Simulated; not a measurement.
# Run report: LiGaH4, band-structure calculation

LiGaH4 (I-42m, 6 atoms in the cell), computed with DFT, r2SCAN+rVV10, plane waves, PAW, no spin polarisation.

The structure was built on a prototype by a generator; it need not be a known phase. The geometry comes from this level: r2scan-rvv10.

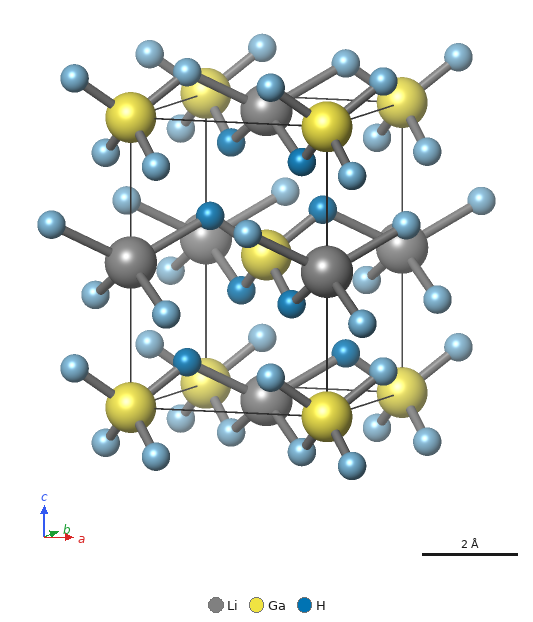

The structure (ball-and-stick view of the cell 2 times as large as that of the calculation, set on its symmetry axes, seen slightly off an axis; neighbours outside the cell are drawn fainter).

Summary

```tsv
quantity	value
outcome	converged
space group (tolerance 0.01 Å)	I-42m (121)
electrons treated	20
free energy	−4058.5253 eV
Fermi energy	2.960 eV
gap on the k-point mesh	3.87 eV
pressure	0.02 GPa
largest force (length of the vector)	0.001 eV/Å
hardware	2 threads of AMD EPYC 7571, 32 GiB of memory available, shared host
wall time	34 s (CPU time 67 s)
peak memory	0.69 GiB
```

Remarks

The program warns: the structure was made exactly symmetric.

Input file
```yaml
crystal:
  lattice:
    - [-3.0898096129, 2.2206478846, 2.2206475589]
    - [3.0898096129, -2.2206478846, 2.2206475589]
    - [3.0898096129, 2.2206478846, -2.2206475589]
  atoms:
    - { symbol: Li, position: [0.0, 0.5, 0.5] }
    - { symbol: Ga, position: [0.0, 0.0, 0.0] }
    - { symbol: H, position: [0.5849796782, 0.6469141765, 0.646914337] }
    - { symbol: H, position: [0.4150203218, 1.0619346589, 1.0619344984] }
    - { symbol: H, position: [1.0000001605, 0.3530858235, -0.0619344984] }
    - { symbol: H, position: [-1.605e-07, -0.0619346589, 0.353085663] }
kpoints:
  mp_grid: { grid: [10, 10, 10] }
  band_path:
    path:
      - [0.0, 0.0, 0.0]
      - [3.67e-08, -0.5, 0.5]
      - [-0.2499999633, -0.25, 0.75]
      - [-0.4999999817, 1.83e-08, 0.4999999817]
      - [-0.5, 0.5, 0.5]
      - [-0.620867388, 0.379132612, 0.620867388]
      - [-0.3791325753, -0.3791325753, 0.3791325753]
      - [-0.2582651696, -0.4999999811, 0.4999999811]
      - [-0.4999999823, 0.2582652062, 0.7417347938]
    npoints: 1
hamiltonian:
  xc: r2scan
  dispersion: rvv10
scf:
  occupations: { method: fermi_dirac, width: 0.03 }
  n_extra_bands: 5
output:
  forces: true
  stress: true
  eigenvalues: true
  write_density: true
  write_potential: true
  elf: true
  volumetric_format: npy
```

Run as:
```bash
dft run input.yaml --threads 2 --pin off --max-ram 2211MiB --backend cpu --events-out ev --progress --plain --runs-dir out
```

The program's output
```
Warning: the atoms were moved onto the symmetric positions of the space group found under crystal.symmetry.tolerance 1.0e-5 (fractional; no operation is sought that the atoms, as they stand in a round, miss by more than twice it, and no atom is moved by as much as it), and the run uses the moved positions. Before a round's move an operation carried an atom to 1.01e-6 Å from where it should land, the largest such distance. Atom 2 (counting from 0) moved farthest, by 5.04e-7 Å; the longest move in fractions of the cell, of whichever atom, is 0.01 of the tolerance, in 1 round. To run the atoms as typed, lower crystal.symmetry.tolerance until the operations that they miss are no longer found, or set crystal.symmetry.detect: false (a key that needs symmetry detection or time reversal refuses this as the deck is read). The positions used, in the order of the run's atom list: position: [0.0, 0.5, 0.5]; position: [0.0, 0.0, 0.0]; position: [0.58497967815, 0.646914256775, 0.646914256775]; position: [0.41502032185, 1.061934578625, 1.061934578625]; position: [1.0, 0.35308574322499997, -0.061934578625000035]; position: [-5.537530832234192e-17, -0.06193457862499996, 0.35308574322499997]; The lattice was moved too: crystal.lattice keeps the space group found at crystal.symmetry.tolerance 1.0e-5 only nearly: the operation that it misses by the most changes a squared length by the fraction 2.93e-7. The run uses the lattice that is a stretch of the typed one, with no rotation, onto the one that keeps every operation to a double's rounding (on a very oblique basis the stretch itself rounds by more); the deck's lattice vector that moved farthest moved by 2.30e-7 Å. To run the lattice as typed, set crystal.symmetry.tolerance under 2.93e-7, the least fraction by which an operation that the lattice misses changes a squared length (the same key also sets how far an atom may lie from its image, so lowering it can lose operations that the atoms keep only within it), or set crystal.symmetry.detect: false, as for the atoms. crystal.lattice made exact, in Å and degrees: [[-3.0898096129, 2.220647721750006, 2.220647721750006], [3.0898096129, -2.220647721750006, 2.220647721750006], [3.0898096129, 2.220647721750006, -2.220647721750006]]. Pasted over the deck's crystal.lattice, beside positions in fractional coordinates, it runs the same cell (given as lengths and angles, that cell in the form's own orientation, a rigid turn of the misfit's size from the one run here, for which a checkpoint.post_process_only pass over this run's state can be refused: where this run relaxes nothing, give such a pass this deck's own crystal.lattice, as typed; behind a relaxation, as crystal.lattice, the state's own cell, identity.cell in its checkpoint.json), and a matrix so pasted ends this notice, except on a very skew basis of the lattice, where the rounding of the pasted numbers themselves can read as a misfit: the cell is then moved again, and that move is told again. The lattice as run is in this notice's lattice.as_run_ang field (Run.prep()["deck_notices"] in Python, the deck_notice line of an events file, deck_notices of dft run --dry-run=json, or deck_notices in record.json in the deck's checkpoint.write directory).
scf.n_extra_bands = 5 over 10 filled bands (N_el = 20.0): the run solves 15 bands
Engine: dft, x86_64-unknown-linux-gnu
Pseudopotentials: kind: paw
Pseudopotential: Li, paw, valence charge 3, recommended cutoff 500 eV (meta_gga), Li.paw
Pseudopotential: Ga, paw, valence charge 13, recommended cutoff 500 eV (meta_gga), Ga.paw
Pseudopotential: H, paw, valence charge 1, recommended cutoff 500 eV (meta_gga), H.paw
Functional definition: r2SCAN+rVV10
  parameter k0 = 0.174
  parameter k1 = 0.065
  parameter a1 = 4.9479
  exchange = r2scan_x(k0 = k0, k1 = k1, a1 = a1)
  correlation = r2scan_c + rvv10(11.95, 0.0093)
Crystal: 6 atoms, lattice volume = 60.947 Å³
Basis set: ecut = 500 eV, 1503 PW (Γ), exchange–correlation on 144×144×144 points (64 copies of the dense FFT grid, shifted against one another)
Bands: 15, of which v1, the nominal top of the filled ones, is band 10 counted from 1 (9 counted from 0)
Symmetry: 8 space group operations
Space group: I-42m (ITA 121), of the structure as read, at distance tolerance 3.9e-5 Å
k-points: 102 of 1000 (time reversal used)
Non-local potential: Li, projectors of the file, l = 0: 3, l = 1: 2, l = 2: 1
Non-local potential: Ga, projectors of the file, l = 0: 2, l = 1: 2, l = 2: 3, l = 3: 1
Non-local potential: H, projectors of the file, l = 0: 2, l = 1: 1
PAW form: soft (Blöchl's): semilocal exchange-correlation on the pseudo side does not see the compensation charge
rVV10 density: all electrons in the spheres
PAW frozen core: Ga, regenerated for the run's functional (the file was generated under x = pbe(κ = 0.804, μ = 0.2195149727645171), c = pbe(β = 0.06672455060314922))
PAW one-centre angular grid: Li, 302 points (default); XC on 327 of its mesh's 2665 points in the sphere
PAW one-centre angular grid: Ga, 590 points (default); XC on 160 Gauss nodes
PAW one-centre angular grid: H, 302 points (default); XC on 160 Gauss nodes
Initial density: superposition of atomic densities (neutral atoms: chi_scale 0, normalization atom), corrected by the library's trained network
Initial wavefunctions: pseudopotential atomic-orbital guess
Functional: x = r2scan, c = r2scan + rvv10(b = 11.95, C = 0.0093); τ floored in thin density (d = 2e-4 eV/Å³)
SCF iter   1: F=—  HF=-4058.560433 eV  |F-HF|=—  |Δ(HF+E_count)|=         —  Δρ=5.74e-3  dr2=1.07e-2  dr2_τ=1.07e-2  ethr=1.77e-3  ⟨swp⟩=5.8  Hψ=7722  notcnv=0
preconditioner: auto → none  [insulator: Δε(μ)=3.802 eV  Ē_g=16.365 eV  σ=0.030 eV  W_gap=1.00  n_scr=14 (ndim 8)  ℏωp=20.2 eV  f_vac=0.000  D(μ)=0.00/eV (n_scr^D=0)  ε∞_Penn≈2.5]
SCF iter   2: F=—  HF=-4058.525869 eV  |F-HF|=—  |Δ(HF+E_count)|=   3.46e-2  Δρ=1.89e-3  dr2=2.45e-3  dr2_τ=6.04e-5  ethr=5.37e-5  ⟨swp⟩=2.1  Hψ=3681  notcnv=0  defer=102
SCF iter   3: F=—  HF=-4058.525072 eV  |F-HF|=—  |Δ(HF+E_count)|=   7.97e-4  Δρ=1.33e-3  dr2=5.94e-4  dr2_τ=1.10e-5  ethr=1.22e-5  ⟨swp⟩=2.0  Hψ=2754  notcnv=0  defer=102
SCF iter   4: F=—  HF=-4058.525322 eV  |F-HF|=—  |Δ(HF+E_count)|=   2.49e-4  Δρ=4.16e-4  dr2=9.98e-5  dr2_τ=7.26e-7  ethr=2.97e-6  ⟨swp⟩=2.0  Hψ=2237  notcnv=0  defer=102
SCF iter   5: F=—  HF=-4058.525307 eV  |F-HF|=—  |Δ(HF+E_count)|=   1.48e-5  Δρ=1.63e-4  dr2=1.48e-5  dr2_τ=1.65e-7  ethr=4.99e-7  ⟨swp⟩=2.0  Hψ=1827  notcnv=0  defer=102
SCF iter   6: F=-4058.525303 eV  HF=-4058.525304 eV  |F-HF|=2.57e-8  |Δ(HF+E_count)|=   3.38e-6  Δρ=9.12e-6  dr2=5.39e-8  dr2_τ=1.39e-9  ethr=5.00e-10  ⟨swp⟩=11.0  Hψ=10465  notcnv=0
SCF 1 converged in 6 iterations: F = -4058.525303 eV  dr2 = 5.39e-8
  greatest PAW one-centre occupation: 0.999 electrons in one spin orbital (limit 2), on the Li atom at site 0 (counted from 0), in its partial waves of l = 0
```

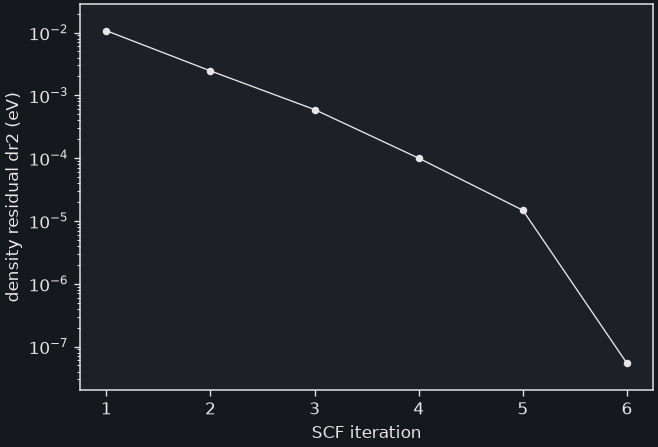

Convergence of the self-consistent field: density residual dr2 against the SCF iteration. The residual falls at every step.

```
NSCF: frozen V_eff on 9 k-points
SCF converged after 6 iterations
Free energy (F): -4058.525303 eV
Harris-Foulkes:  -4058.525304 eV  (|F-HF|=2.57e-8)
Internal energy: -4058.525303 eV  (E = F + TS)
E sigma→0 (E₀):  -4058.525303 eV
Fermi energy:    2.959756 eV
--- Per-component energies (eV) ---
  E_band       = -233.628718
  E_kinetic    = 191.192263
  E_local      = -2563.906230  (includes V_loc(G=0)·N_el)
  E_nonlocal   = 398.466752
  E_hartree    = 1150.073237
  E_xc         = -108.033073
  E_vxc        = -124.984969  (∫ρ·V_xc dr)
  E_paw        = -2026.310777  (= ΣΔE_a)
  E_vpaw       = -441.003772  (= ΣTr[D̂ρ^β])
  E_aug_tail   = -0.001164  (compensation charges beyond the density's cutoff)
  E_vtau       = 6.470307  (kinetic-family band-sum trace: ∫τ·v_τ [+ j·A + Jᵃ·Aᵃ] dr)
  E_ewald      = -1099.353242
  E_core_change = -0.653070  (= ΣΔE_core)
  E_smearing   = -0.000000  (= −TS)
  E_closure    = 0.000000  (closes the sum)
  Σ components = -4058.525303   (vs F -4058.525303, Δ=0.00e0)
--- Forces (eV/Å), atoms counted from 1 ---
  atom   1  Li     0.00000000    -0.00000000    -0.00000000
  atom   2  Ga     0.00000000     0.00000000    -0.00000000
  atom   3  H     -0.00053254    -0.00017721    -0.00017721
  atom   4  H     -0.00053254     0.00017721     0.00017721
  atom   5  H      0.00053254    -0.00017721     0.00017721
  atom   6  H      0.00053254     0.00017721    -0.00017721
  max |Σ_I F_I| component: 8.48e-17 eV/Å
--- Stress (GPa, compression-positive) ---
        0.049430      -0.000000       0.000000
        0.000000       0.000148      -0.000000
        0.000000      -0.000000       0.000148
  P = ⅓ Tr σ = 0.0166 GPa (0.166 kbar)
--- Band table (eV; the first three rows and the last of 102) ---
  k-point 0: bands = ["-45.6673", "-12.4095", "-12.4095", "-12.3974", "-12.2492", "-12.2181", "-7.2497", "-0.0315", "-0.0315", "1.0345", "7.1106", "7.4427", "7.6941", "7.6941", "10.4466"]
  k-point 1: bands = ["-45.6673", "-12.4089", "-12.4084", "-12.3973", "-12.2493", "-12.2178", "-7.1637", "-0.2195", "-0.1248", "0.9051", "6.8076", "7.1119", "7.8241", "8.4239", "10.0961"]
  k-point 2: bands = ["-45.6673", "-12.4074", "-12.4059", "-12.3961", "-12.2497", "-12.2170", "-6.9141", "-0.8675", "-0.2820", "0.6696", "6.6013", "6.8518", "7.7935", "9.2257", "9.6744"]
  k-point 101: bands = ["-45.6671", "-12.3894", "-12.3825", "-12.3825", "-12.2566", "-12.2238", "-5.0019", "-3.0647", "-1.4613", "-1.4613", "5.6969", "6.8747", "10.0781", "11.2890", "12.8595"]
```

File v_z.tsv
```
# z_ang	v_es[eV]	v_tot[eV]
# format = dft-planar-average/11
# xc	r2scan
# density_cutoff_ev	2500
# datasets	Li=:simpson_from_first_knot:soft	Ga=:simpson_from_first_knot:soft:shift=0	H=:simpson_from_first_knot:soft
# lattice	-3.089809613	2.220647722	2.220647722
# lattice	3.089809613	-2.220647722	2.220647722
# lattice	3.089809613	2.220647722	-2.220647722
# sites	6
# site	3	3.089809613	0.000000000	0.000000000
# site	31	0.000000000	0.000000000	0.000000000
# site	1	2.190207946	1.299033790	1.299033790
# site	1	5.280017559	0.921613932	0.921613932
# site	1	-2.190207946	1.299033790	3.142261654
# site	1	0.899601667	0.921613932	-0.921613932
0.000000	-7.451110e-1	-1.088800e1
0.122378	-6.665579e-1	-1.076173e1
0.244757	-4.538766e-1	-1.040232e1
0.367135	-7.477768e-2	-9.814325e0
0.489513	5.222030e-1	-8.942476e0
0.611891	1.244887e0	-7.881935e0
0.734270	1.990749e0	-6.804434e0
0.856648	2.612205e0	-5.849403e0
0.979026	3.103991e0	-5.058193e0
1.101405	3.381919e0	-4.555422e0
1.223783	3.338786e0	-4.423225e0
1.346161	3.052654e0	-4.538727e0
1.468540	2.634037e0	-4.690071e0
1.590918	2.273304e0	-4.803840e0
1.713296	2.079122e0	-4.956515e0
1.835674	2.004214e0	-5.139814e0
1.958053	1.998884e0	-5.306776e0
2.080431	1.986371e0	-5.399326e0
2.202809	1.950233e0	-5.428547e0
2.325188	1.986371e0	-5.399326e0
2.447566	1.998884e0	-5.306776e0
2.569944	2.004214e0	-5.139814e0
2.692323	2.079122e0	-4.956515e0
2.814701	2.273304e0	-4.803840e0
2.937079	2.634037e0	-4.690071e0
3.059457	3.052654e0	-4.538727e0
3.181836	3.338786e0	-4.423225e0
3.304214	3.381919e0	-4.555422e0
3.426592	3.103991e0	-5.058193e0
3.548971	2.612205e0	-5.849403e0
3.671349	1.990749e0	-6.804434e0
3.793727	1.244887e0	-7.881935e0
3.916106	5.222030e-1	-8.942476e0
4.038484	-7.477768e-2	-9.814325e0
4.160862	-4.538766e-1	-1.040232e1
4.283240	-6.665579e-1	-1.076173e1
```

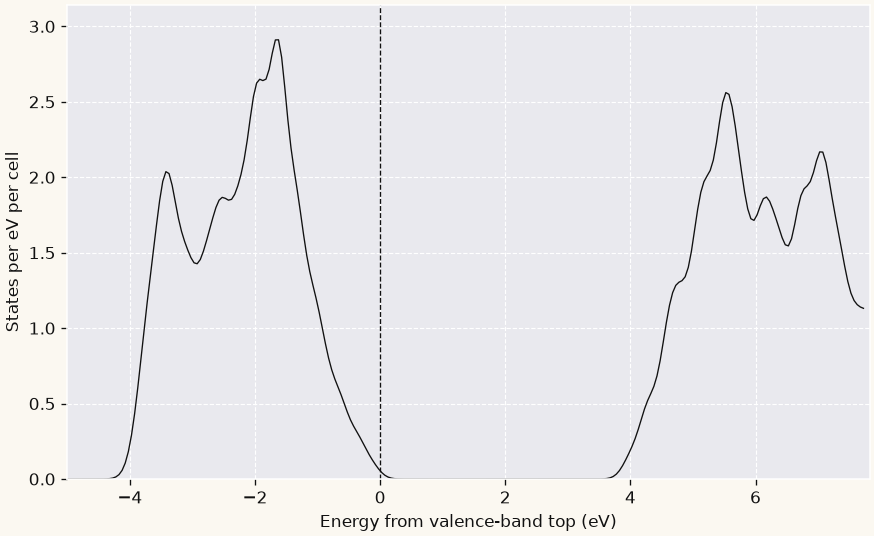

Density of states (the curve is built from the levels of the k mesh with Gaussians 0.3 eV wide, which also blur the band edges), with energies from the valence-band top. There is a gap of 3.87 eV on the k-point mesh. Small ripples come from the finite k-point mesh.

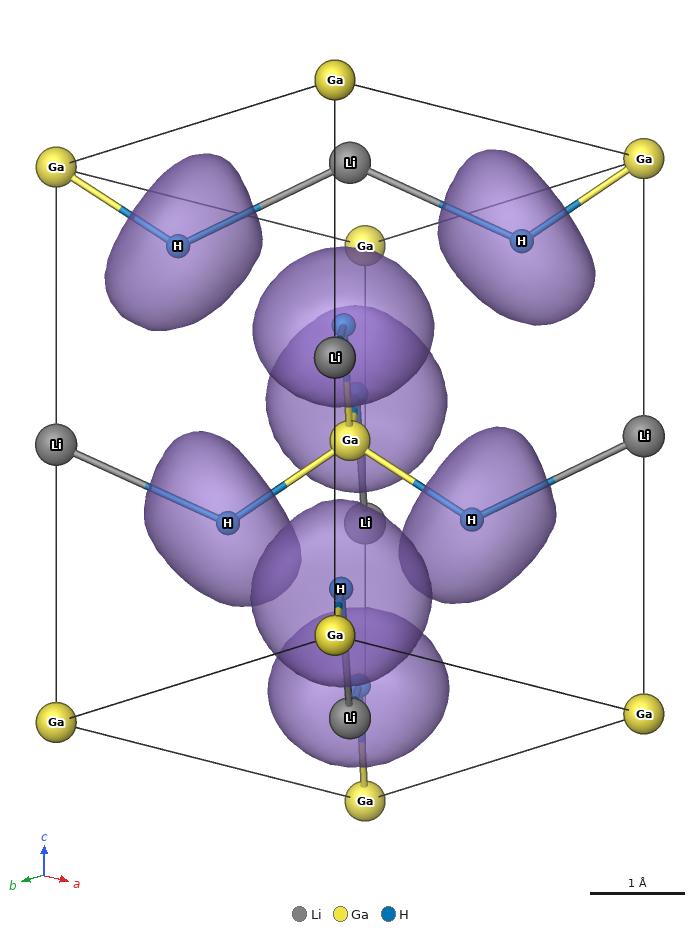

Isosurface of the electron localisation function at 0.75 (purple), seen at an oblique angle. Only the valence region is drawn (cores and ρ < 0.01 e/Å³ removed). Sticks mark near contacts. The outline is the cell set on symmetry axes. Along the contacts the grid gives the following. Ga–H (1.58 Å): the ELF climbs to about 1 towards the hydrogen, as it does in any bond to H. Core electrons are frozen (PAW), so the fields are smoothed inside the atomic spheres.

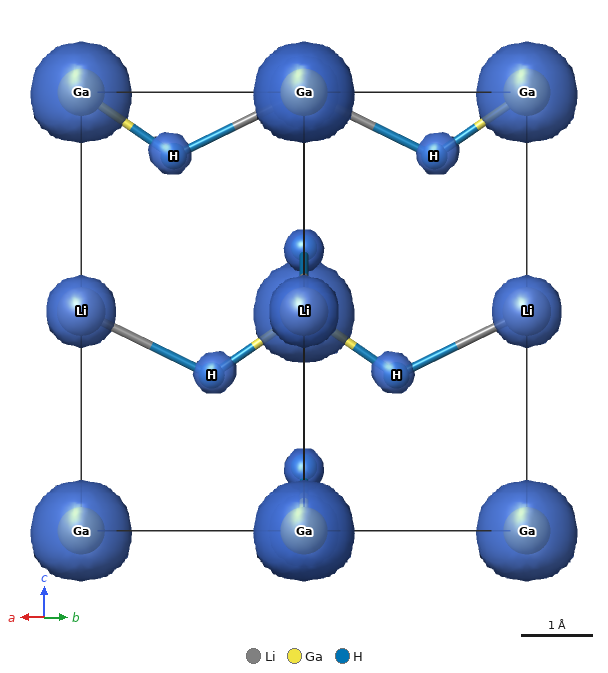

Isosurface of the valence charge density (pseudo) at 1 e/Å³ (blue), seen along [110]. Sticks mark near contacts. The outline is the cell set on symmetry axes. At this value the density breaks into separate islands; it holds about 55 % of the electrons treated as valence (semicore included). It is pinched off along the Ga–H (1.58 Å) and Li–H (2.05 Å) contacts. On the grid the lowest density along these lines, outside the cores, is 0.75 e/Å³ (Ga–H, 1.58 Å) and 0.08 e/Å³ (Li–H, 2.05 Å).
